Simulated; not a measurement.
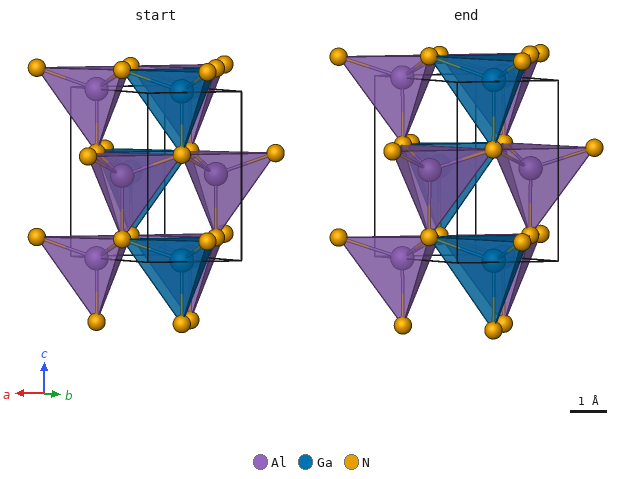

The structure of solid AlGaN2 (a generated structure, set up in Pmc2_1) before (left) and after (right) a relaxation, at one scale.

The picture is a polyhedral view of the cell of the calculation, seen from a free direction.

Method: DFT, PBE, plane waves, PAW. (plane-wave cutoff 420 eV; k-point mesh 8 × 4 × 6; occupations fermi dirac; smearing width 0.02 eV; no spin polarisation; cell and atoms relaxed; force threshold 0.005 eV/Å)

Q: Describe what moved and what it gained.

A: After 7 accepted moves (9 points after the start) the energy has fallen by 360 meV per atom. Largest force component: 1.5 eV/Å at the start, 0.003 eV/Å at the end. Pressure: 61.04 GPa at the start and 0.01 GPa at the end. At 2 points the geometry stayed and the basis and grid were re-selected for the new cell (energy shift of 17.6 meV per atom at most each time). The largest moves relative to the cell, 0.061 Å, are those of N atoms. By element the largest moves are N 0.061 Å, Ga 0.012 Å, Al 0.011 Å. Cell: a 2.948 → 3.174 Å (+7.7 %), b 5.106 → 5.487 Å (+7.5 %), c 4.814 → 5.142 Å (+6.8 %). Volume +23.6 %. Among the contacts that change: Ga–N 1.805 → 1.982 Å, Al–N 1.805 → 1.907 Å. Bond angles that change, for instance: N–Al–N 109.5° → 112.6°, Al–N–Al 109.5° → 112.6°, Ga–N–Ga 109.5° → 106.6°. The space group stays Pmc2_1 (No. 26). Cost: 41 s on 4 threads of Arm Neoverse V1, on a shared host, peak memory 0.47 GiB.
